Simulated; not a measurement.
System: Mo$_{2}$C.

The calculation's input:

```
crystal:
  lattice:
    - [4.6710056688, 0.0, 0.0]
    - [0.0, 5.9435710991, 0.0]
    - [0.0, 0.0, 5.1395859629]
  atoms:
    - { symbol: Mo, position: [0.2454697696, 0.1220606796, 0.0795528629] }
    - { symbol: Mo, position: [0.2545302304, 0.3779393204, 0.5795528629] }
    - { symbol: Mo, position: [0.7454697696, 0.3779393204, 0.9204471371] }
    - { symbol: Mo, position: [0.7545302304, 0.1220606796, 0.4204471371] }
    - { symbol: Mo, position: [0.7545302304, 0.8779393204, 0.9204471371] }
    - { symbol: Mo, position: [0.7454697696, 0.6220606796, 0.4204471371] }
    - { symbol: Mo, position: [0.2545302304, 0.6220606796, 0.0795528629] }
    - { symbol: Mo, position: [0.2454697696, 0.8779393204, 0.5795528629] }
    - { symbol: C, position: [0.0, 0.3770370514, 0.25] }
    - { symbol: C, position: [0.5, 0.1229629486, 0.75] }
    - { symbol: C, position: [0.0, 0.6229629486, 0.75] }
    - { symbol: C, position: [0.5, 0.8770370514, 0.25] }
kpoints:
  mp_grid: { grid: [9, 7, 9] }
scf:
  occupations: { method: fermi_dirac, width: 0.05 }
hamiltonian:
  xc: pbe
  pseudopotentials: { kind: paw, frozen_core: stored }
output:
  forces: true
  stress: true
  populations: true
  efg: { quadrupole_moments_barn: { Mo: -0.022 } }
  write_density: true
  write_potential: true
  elf: true
  volumetric_format: npy
relax:
  f_tol: 0.02
  max_steps: 60
```

Command:

```sh
dft run input.yaml --threads 4 --pin off --max-ram 8192MiB --backend cpu --events-out ev --progress --plain --runs-dir out
```

Below, planes, directions and counts refer to the conventional cell (a = 4.67 Å, b = 5.94 Å, c = 5.14 Å, α = 90.00°, β = 90.00°, γ = 90.00°).

The fields are those of the relaxed geometry.

Space group Pbcn; computed pressure about 17 GPa in this cell; computed without spin polarisation.

Theory: DFT, PBE, plane-wave PAW, default files, scalar-relativistic, frozen cores.

Q: Predict the valence pseudo-density and electron localisation function between the atoms.

A: Mo–C (2.07 Å): the density is about 0.8 e/Å³ at the midpoint; the ELF peaks at about 0.75 in the valence shell of C, 0.6 Å from its nucleus, and drops to about 0.25 between the two atoms.
Mo–Mo (2.87 Å): ρ at the midpoint is about 0.31 e/Å³; the ELF is about 0.25 at the midpoint; no localised pair shows between them.
Mo–Mo (2.97 Å): the density is about 0.3 e/Å³ at the midpoint; the ELF is about 0.30 at the midpoint.

Q: Does the calculation give a band gap?

A: It has no gap at the Fermi level at this level of theory.

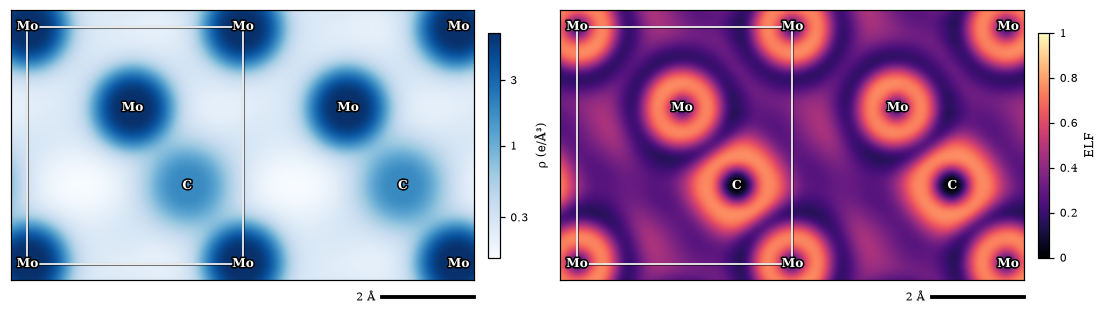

Computed valence pseudo-density and electron localisation function on the (010) plane of the conventional cell, in this order. 

Core electrons are frozen (PAW), and the valence fields are smoothed inside the atomic spheres.

Run time: the run behind this (12 atoms in its input) took 40 s on 4 threads of Intel Xeon Platinum 8375C (Ice Lake), with a peak memory of 1.3 GiB. The host was shared with other jobs. The program was a development build.
